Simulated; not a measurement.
## Run report: Ni2Si, geometry relaxation

The run: geometry relaxation of Ni2Si (P6/mmm, 6 atoms in the cell). Method and program: DFT PBE, scalar-relativistic, plane waves, PAW, no spin polarisation.

The structure was made by a generator, so it may or may not be a known phase.

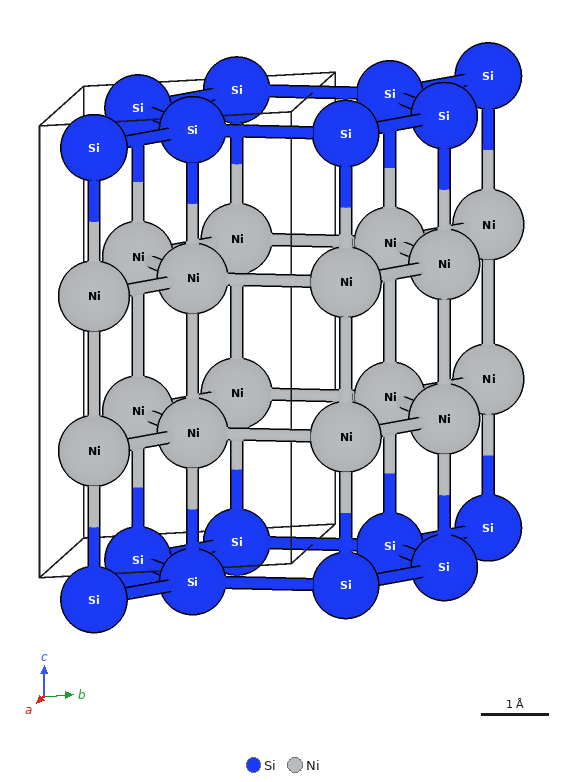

Figure 1. The structure as given in the input (ball-and-stick view of the cell of the calculation, repeated 2 × 2 × 1, seen at an oblique angle). An atom can appear more than once, as a periodic image.

Summary

```json
{"quantity": "outcome", "value": "converged"}
{"quantity": "space group (tolerance 0.01 Å)", "value": "P6/mmm (191)"}
{"quantity": "electrons treated", "value": "80"}
{"quantity": "free energy", "value": "−24627.0545 eV"}
{"quantity": "Fermi energy", "value": "9.897 eV"}
{"quantity": "gap on the k-point mesh", "value": "none (metallic)"}
{"quantity": "pressure", "value": "0.02 GPa"}
{"quantity": "final volume", "value": "96.43 Å³"}
{"quantity": "largest force (length of the vector) at the end", "value": "0.005 eV/Å"}
{"quantity": "final cell", "value": "a = 4.031 Å, b = 4.031 Å, c = 6.853 Å, α = 90.00°, β = 90.00°, γ = 120.00°"}
{"quantity": "hardware", "value": "1 thread of AMD EPYC (Zen 5), 192 GiB of memory available, shared host"}
{"quantity": "wall time", "value": "16 s"}
{"quantity": "peak memory", "value": "0.57 GiB"}
```

Remarks

The run has no spin polarisation, so a magnetic state may lie lower.

The input
```yaml
crystal:
  lattice:
    - [4.0309344628, 0.0, 0.0]
    - [-2.0154672314, 3.4908916457, 0.0]
    - [0.0, 0.0, 6.8528434172]
  atoms:
    - { symbol: Si, position: [0.3333333333, 0.6666666667, 0.0] }
    - { symbol: Si, position: [0.6666666667, 0.3333333333, 0.0] }
    - { symbol: Ni, position: [0.3333333333, 0.6666666667, 0.328865418] }
    - { symbol: Ni, position: [0.3333333333, 0.6666666667, 0.671134582] }
    - { symbol: Ni, position: [0.6666666667, 0.3333333333, 0.671134582] }
    - { symbol: Ni, position: [0.6666666667, 0.3333333333, 0.328865418] }
basis:
  ecutwfc: 420
kpoints:
  mp_grid: { grid: [12, 12, 6] }
hamiltonian:
  xc: pbe
scf:
  occupations: { method: gaussian, width: 0.1 }
output:
  forces: true
  stress: true
  eigenvalues: true
  write_density: true
  write_potential: true
  elf: true
  volumetric_format: npy
relax:
  adjacent_minimum: "off"
  f_tol: 0.01
  max_steps: 80
  cell: { stress_tol: 0.05 }
```

Run as:
```bash
dft run input.yaml --threads 1 --pin off --max-ram 2560MiB --backend cpu --events-out ev --progress --plain --runs-dir out
```

Output
```
Engine: dft, x86_64-unknown-linux-gnu
Pseudopotentials: kind: paw
Pseudopotential: Si, paw, valence charge 4, recommended cutoff 420 eV (normal), Si.paw
Pseudopotential: Ni, paw, valence charge 18, recommended cutoff 420 eV (normal), Ni.paw
Functional definition: PBE
  parameter kappa = 0.804
  parameter beta = 0.06672455060314922
  exchange = pbe_x(kappa = kappa, mu = beta*pi^2/3)
  correlation = pbe_c(beta = beta)
Crystal: 6 atoms, lattice volume = 96.430 Å³
Basis set: ecut = 420 eV, 1907 PW (Γ), exchange–correlation on 54×54×96 points (8 copies of the dense FFT grid, shifted against one another)
Bands: 48, of which v1, the nominal top of the filled ones, is band 40 counted from 1 (39 counted from 0)
Symmetry: 24 space group operations
Space group: P6/mmm (ITA 191), of the structure as read, at distance tolerance 4.6e-5 Å
k-points: 76 of 864
Non-local potential: Si, projectors of the file, l = 0: 2, l = 1: 2, l = 2: 2
Non-local potential: Ni, projectors of the file, l = 0: 3, l = 1: 2, l = 2: 3, l = 3: 1
PAW form: soft (Blöchl's): semilocal exchange-correlation on the pseudo side does not see the compensation charge
PAW one-centre angular grid: Si, 110 points (default); XC on 64 Gauss nodes
PAW one-centre angular grid: Ni, 590 points (default); XC on 64 Gauss nodes
Initial density: superposition of atomic densities (neutral atoms: chi_scale 0, normalization atom), corrected by the library's trained network
Initial wavefunctions: pseudopotential atomic-orbital guess
Functional: x = pbe(κ = 0.804, μ = 0.2195149727645171), c = pbe(β = 0.06672455060314922)
SCF iter   1: F=—  HF=-24627.065811 eV  |F-HF|=—  |Δ(HF+E_count)|=         —  Δρ=1.28e-2  dr2=3.44e-2  ethr=1.77e-3  ⟨swp⟩=5.9  Hψ=14063  notcnv=0  defer=11
preconditioner: auto → LDOS  [metal: Δε(μ)=0.001 eV  Ē_g=5.243 eV  σ=0.100 eV  W_gap=0.01  n_scr=34 (ndim 8)  ℏωp=26.2 eV  f_vac=0.063  D(μ)=7.48/eV (n_scr^D=98)  β→1.0]
SCF iter   2: F=—  HF=-24627.064779 eV  |F-HF|=—  |Δ(HF+E_count)|=   1.03e-3  Δρ=9.84e-3  dr2=2.82e-2  ethr=4.30e-5  ⟨swp⟩=2.0  Hψ=7710  notcnv=0  defer=84
SCF iter   3: F=—  HF=-24627.054589 eV  |F-HF|=—  |Δ(HF+E_count)|=   1.02e-2  Δρ=1.05e-3  dr2=4.80e-4  ethr=3.52e-5  ⟨swp⟩=2.0  Hψ=5311  notcnv=0  defer=84
SCF iter   4: F=—  HF=-24627.054516 eV  |F-HF|=—  |Δ(HF+E_count)|=   7.32e-5  Δρ=2.40e-4  dr2=8.06e-5  ethr=5.99e-7  ⟨swp⟩=2.0  Hψ=6527  notcnv=0  defer=84
SCF iter   5: F=—  HF=-24627.054469 eV  |F-HF|=—  |Δ(HF+E_count)|=   4.67e-5  Δρ=8.61e-5  dr2=3.22e-6  ethr=1.01e-7  ⟨swp⟩=2.0  Hψ=4932  notcnv=0  defer=83
SCF iter   6: F=—  HF=-24627.054470 eV  |F-HF|=—  |Δ(HF+E_count)|=   6.38e-7  Δρ=4.84e-5  dr2=1.33e-6  ethr=4.03e-9  ⟨swp⟩=2.0  Hψ=5480  notcnv=0  defer=83
SCF iter   7: F=-24627.054470 eV  HF=-24627.054470 eV  |F-HF|=2.21e-8  |Δ(HF+E_count)|=   1.76e-7  Δρ=5.36e-6  dr2=1.39e-8  ethr=1.25e-10  ⟨swp⟩=11.7  Hψ=28337  notcnv=0
SCF 1 converged in 7 iterations: F = -24627.054470 eV  dr2 = 1.39e-8
  greatest PAW one-centre occupation: 1.001 electrons in one spin orbital (limit 2), on the Ni atom at site 5 (counted from 0), in its partial waves of l = 1
relax step   1: F+E_penalty+E_count = -24627.05446973 eV  Δ(F+E_penalty+E_count) = +0.000e0 eV  max|allowed force component| = 4.962e-3 eV/Å  Δτ_max = 0.0000 Å  P = +0.020 GPa  Ω = 96.430 Å³  (7 SCF iters, dr2 threshold 1.00e-7 eV, accepted)
Initial density: handed on by an earlier stage of this run
Initial wavefunctions: pseudopotential atomic-orbital guess (no wavefunctions were taken with the density)
iter 1 solved again at ethr=1.26e-6 eV; its pass at ethr=3.10e-3 eV (dr2=1.01e-3 eV) is discarded
SCF iter   1: F=—  HF=-24627.054504 eV  |F-HF|=—  |Δ(HF+E_count)|=         —  Δρ=6.20e-6  dr2=2.09e-8  ethr=1.26e-6  ⟨swp⟩=3.0  Hψ=21619  notcnv=0
eigensolver tolerance schedule: the retry pair's looser diagonalisation over-reported the residual by 48481.94 of it (diagonalisation noise at an unbounded share of the residual, at the tolerance the schedule requests for it); recorded, not acted on — ethr = c·dr2/N_el stays at c = 1.0e-1
preconditioner: auto → LDOS  [metal: Δε(μ)=0.003 eV  Ē_g=5.270 eV  σ=0.100 eV  W_gap=0.02  n_scr=34 (ndim 8)  ℏωp=26.2 eV  f_vac=0.065  D(μ)=8.26/eV (n_scr^D=98)  β→1.0]
SCF iter   2: F=—  HF=-24627.054470 eV  |F-HF|=—  |Δ(HF+E_count)|=   3.45e-5  Δρ=7.42e-6  dr2=3.45e-8  ethr=2.61e-11  ⟨swp⟩=4.0  Hψ=10786  notcnv=0
SCF iter   3: F=—  HF=-24627.054470 eV  |F-HF|=—  |Δ(HF+E_count)|=   1.36e-9  Δρ=3.47e-6  dr2=6.40e-9  ethr=2.61e-11  ⟨swp⟩=2.0  Hψ=5218  notcnv=0
SCF iter   4: F=—  HF=-24627.054470 eV  |F-HF|=—  |Δ(HF+E_count)|=  7.06e-10  Δρ=2.36e-6  dr2=3.16e-9  ethr=7.99e-12  ⟨swp⟩=2.8  Hψ=6769  notcnv=0
SCF iter   5: F=—  HF=-24627.054470 eV  |F-HF|=—  |Δ(HF+E_count)|=  2.62e-10  Δρ=1.37e-6  dr2=1.12e-9  ethr=3.95e-12  ⟨swp⟩=1.0  Hψ=3648  notcnv=0
SCF iter   6: F=—  HF=-24627.054470 eV  |F-HF|=—  |Δ(HF+E_count)|=  1.46e-10  Δρ=3.52e-7  dr2=6.82e-11  ethr=1.40e-12  ⟨swp⟩=2.2  Hψ=4911  notcnv=0
SCF iter   7: F=-24627.054470 eV  HF=-24627.054470 eV  |F-HF|=0.00e0  |Δ(HF+E_count)|=  7.28e-12  Δρ=3.64e-8  dr2=6.83e-13  ethr=1.00e-12  ⟨swp⟩=5.9  Hψ=16998  notcnv=0
SCF 2 converged in 7 iterations: F = -24627.054470 eV  dr2 = 6.83e-13
  greatest PAW one-centre occupation: 1.001 electrons in one spin orbital (limit 2), on the Ni atom at site 4 (counted from 0), in its partial waves of l = 1
relax step   2: F+E_penalty+E_count = -24627.05446974 eV  Δ(F+E_penalty+E_count) = -5.562e-9 eV  max|allowed force component| = 4.935e-3 eV/Å  Δτ_max = 0.0000 Å  P = +0.020 GPa  Ω = 96.430 Å³  stress off target by 3.37e-2 GPa  SCF on the basis re-selected at this cell (its energy is not comparable with the rows above)  (7 SCF iters)
```

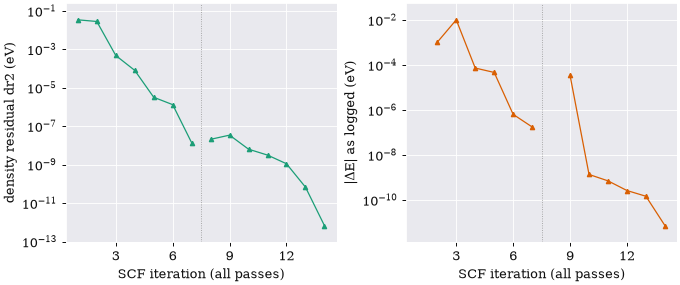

Figure 2. Convergence of the self-consistent field: density residual dr2 and size of the energy change against the SCF iteration. The dotted lines part the SCF passes of the relaxation: geometry steps, rejected trials and re-solves on a re-selected basis. The passes take 7 and 7 iterations.

```
basis re-selected at this cell: Δ(F+E_penalty+E_count) = -5.562e-9 eV, ΔP = -0.000 GPa vs the last step (what re-selecting the basis moved, of the pressure what is left beyond the Pulay correction that the steps carried, after the strain that the cell walked since its last selection, with what the two solves' SCF thresholds leave and, on support functions, any second-order correction that the steps lacked; it is no measure of the basis error at this ecutwfc). This SCF's stress stands 3.37e-2 GPa from its target on what of the cell is left free (relax.cell.stress_tol is 5.00e-2 GPa) and its largest allowed force component is 4.93e-3 eV/Å (relax.f_tol is 1.00e-2 eV/Å): within both
SCF converged after 7 iterations
Free energy (F): -24627.054470 eV
Harris-Foulkes:  -24627.054470 eV  (|F-HF|=0.00e0)
Internal energy: -24627.013167 eV  (E = F + TS)
E sigma→0 (E₀):  -24627.033819 eV
Entropy (-TS):   -0.041302 eV (-6.884 meV/atom)
Fermi energy:    9.897287 eV
--- Per-component energies (eV) ---
  E_band       = -1653.750295
  E_kinetic    = 1215.562520
  E_local      = -21212.116299  (includes V_loc(G=0)·N_el)
  E_nonlocal   = 2613.009826
  E_hartree    = 9196.429882
  E_xc         = -445.289341
  E_vxc        = -524.894987  (∫ρ·V_xc dr)
  E_paw        = -7561.634649  (= ΣΔE_a)
  E_vpaw       = -2138.173168  (= ΣTr[D̂ρ^β])
  E_aug_tail   = 0.001905  (compensation charges beyond the density's cutoff)
  E_ewald      = -8432.977010
  E_smearing   = -0.041302  (= −TS)
  E_closure    = 0.000000  (closes the sum)
  Σ components = -24627.054470   (vs F -24627.054470, Δ=0.00e0)
--- Forces (eV/Å), atoms counted from 1 ---
  atom   1  Si     0.00000000    -0.00000000    -0.00000000
  atom   2  Si     0.00000000     0.00000000     0.00000000
  atom   3  Ni    -0.00000000    -0.00000000    -0.00493490
  atom   4  Ni    -0.00000000    -0.00000000     0.00493490
  atom   5  Ni     0.00000000     0.00000000     0.00493490
  atom   6  Ni    -0.00000000     0.00000000    -0.00493490
  max |Σ_I F_I| component: 5.55e-17 eV/Å
--- Stress (GPa, compression-positive) ---
        0.013460      -0.000000       0.000000
        0.000000       0.013460      -0.000000
        0.000000      -0.000000       0.033714
  P = ⅓ Tr σ = 0.0202 GPa (0.202 kbar)
--- Band table (eV; the first three rows and the last of 76) ---
  k-point 0: bands = ["-92.7812", "-92.7689", "-92.7407", "-92.7288", "-53.2908", "-53.2908", "-53.2795", "-53.2795", "-53.1691", "-53.1317", "-53.1315", "-53.1315", "-53.1222", "-53.1222", "-53.0588", "-53.0263", "-1.4480", "4.3669", "5.0317", "6.8611", "6.8611", "7.0564", "7.4382", "7.4688", "7.9365", "7.9365", "8.1739", "8.1739", "8.2983", "8.2983", "8.6429", "8.6429", "8.7667", "8.7667", "8.8808", "8.8808", "9.0766", "9.3977", "9.3977", "9.6323", "9.6323", "11.2077", "12.8469", "12.8469", "14.1031", "15.1805", "16.0360", "16.7824"]
  k-point 1: bands = ["-92.7812", "-92.7690", "-92.7407", "-92.7288", "-53.2908", "-53.2908", "-53.2795", "-53.2795", "-53.1690", "-53.1316", "-53.1315", "-53.1315", "-53.1222", "-53.1222", "-53.0589", "-53.0263", "-1.4341", "3.8984", "5.6371", "6.8997", "6.8997", "7.1426", "7.3236", "7.6296", "7.8597", "7.8597", "8.1646", "8.1646", "8.3075", "8.3075", "8.6168", "8.6168", "8.7012", "8.7012", "8.8265", "8.9106", "8.9106", "9.5487", "9.5487", "9.6131", "9.6131", "11.4410", "12.8614", "12.8614", "13.0290", "15.1234", "16.0433", "16.0433"]
  k-point 2: bands = ["-92.7812", "-92.7690", "-92.7407", "-92.7289", "-53.2908", "-53.2908", "-53.2795", "-53.2795", "-53.1689", "-53.1315", "-53.1315", "-53.1315", "-53.1222", "-53.1222", "-53.0590", "-53.0265", "-1.4058", "3.4390", "6.4091", "6.9989", "6.9989", "7.1784", "7.3934", "7.6779", "7.6779", "7.9394", "8.1550", "8.1550", "8.3224", "8.3286", "8.3286", "8.5704", "8.5704", "8.6338", "8.6338", "8.9641", "8.9641", "9.5721", "9.5721", "9.7886", "9.7886", "11.6366", "11.8464", "12.8904", "12.8904", "14.9958", "15.4531", "15.4531"]
  k-point 75: bands = ["-92.7609", "-92.7609", "-92.7489", "-92.7489", "-53.3080", "-53.2962", "-53.2114", "-53.2114", "-53.2011", "-53.2011", "-53.1501", "-53.1501", "-53.1144", "-53.1054", "-53.0428", "-53.0428", "1.4406", "1.4406", "4.9529", "5.8891", "5.8891", "7.0368", "7.1557", "7.4716", "7.5795", "7.5795", "7.8466", "7.8466", "8.0274", "8.0274", "9.1272", "9.1272", "9.1762", "9.3214", "9.6499", "9.6499", "9.6742", "9.6742", "9.8017", "9.8038", "10.1308", "10.1875", "11.9440", "11.9440", "13.2097", "13.2097", "14.0456", "15.6788"]
--- Relaxed structure (1 steps of the walk, 1 accepted, 1 SCFs on fresh bases) ---
  F+E_penalty+E_count = -24627.05446974 eV   max|allowed force component| = 4.935e-3 eV/Å   (the final SCF, on the basis selected at the relaxed cell)
  cell:  # Å, volume = 96.4302 Å³
    - [4.0309344627567105, 0.0, 0.0]
    - [-2.0154672313783553, 3.49089164573749, 0.0]
    - [0.0, 0.0, 6.8528434172]
  atoms:
    - { symbol: Si, position: [0.3333333333333333, 0.6666666666666666, 0.0] }
    - { symbol: Si, position: [0.6666666666666665, 0.3333333333333333, 0.0] }
    - { symbol: Ni, position: [0.3333333333333333, 0.6666666666666666, 0.32886541799999996] }
    - { symbol: Ni, position: [0.3333333333333333, 0.6666666666666666, 0.6711345819999999] }
    - { symbol: Ni, position: [0.6666666666666665, 0.3333333333333333, 0.6711345819999999] }
    - { symbol: Ni, position: [0.6666666666666665, 0.3333333333333333, 0.32886541799999996] }
```

Trajectory as extended XYZ (Å, eV, eV/Å), 2 frames, from step=1 to step=2
```
6
Lattice="4.0309 0.0000 0.0000 -2.0155 3.4909 0.0000 0.0000 0.0000 6.8528" Properties=species:S:1:pos:R:3:forces:R:3 step=1 energy=-24627.05447 pressure_GPa=0.02
Si    0.0000    2.3273    0.0000    0.0000   0.0000   0.0000
Si    2.0155    1.1636    0.0000    0.0000   0.0000   0.0000
Ni    0.0000    2.3273    2.2537    0.0000   0.0000  -0.0050
Ni    0.0000    2.3273    4.5992    0.0000   0.0000   0.0050
Ni    2.0155    1.1636    4.5992    0.0000   0.0000   0.0050
Ni    2.0155    1.1636    2.2537    0.0000   0.0000  -0.0050
6
Lattice="4.0309 0.0000 0.0000 -2.0155 3.4909 0.0000 0.0000 0.0000 6.8528" Properties=species:S:1:pos:R:3:forces:R:3 step=2 energy=-24627.05447 pressure_GPa=0.02
Si    0.0000    2.3273    0.0000    0.0000   0.0000   0.0000
Si    2.0155    1.1636    0.0000    0.0000   0.0000   0.0000
Ni    0.0000    2.3273    2.2537    0.0000   0.0000  -0.0049
Ni    0.0000    2.3273    4.5992    0.0000   0.0000   0.0049
Ni    2.0155    1.1636    4.5992    0.0000   0.0000   0.0049
Ni    2.0155    1.1636    2.2537    0.0000   0.0000  -0.0049
```

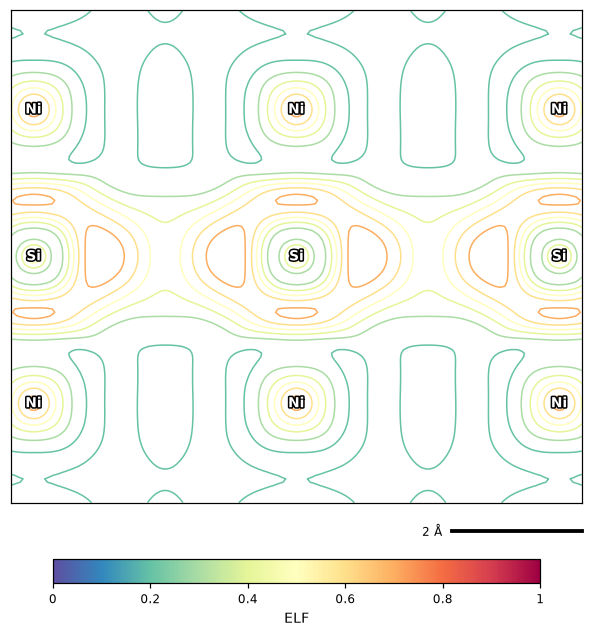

Figure 3. ELF on the (100) plane of the conventional cell. Atoms in the plane: Si and Ni. Si–Ni (2.25 Å): the ELF is about 0.50 at the midpoint. The strong features right at Ni lie inside the PAW spheres (semicore, d or f shells) and say nothing about bonding. Core electrons are frozen (PAW), so the fields are smoothed inside the atomic spheres.

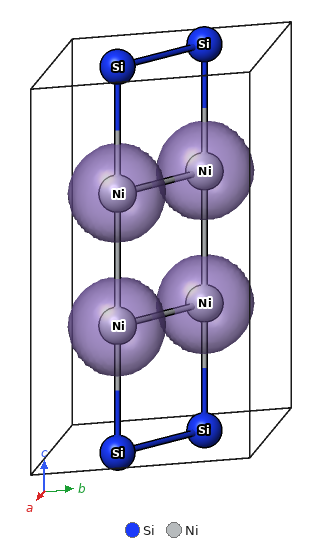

Figure 4. Isosurface of the valence charge density (pseudo) at 0.8 e/Å³ (purple), seen slightly off an axis. Sticks mark near contacts. The outline is the cell set on symmetry axes. At this value the density breaks into separate islands; it holds about 75 % of the electrons treated as valence (semicore included). It is pinched off along the Si–Ni (2.25 Å), Si–Si (2.33 Å) and Ni–Ni (2.33 Å) contacts. On the grid the lowest density along these lines, outside the cores, is 0.45 e/Å³ (Si–Ni, 2.25 Å), 0.51 e/Å³ (Si–Si, 2.33 Å) and 0.42 e/Å³ (Ni–Ni, 2.33 Å).
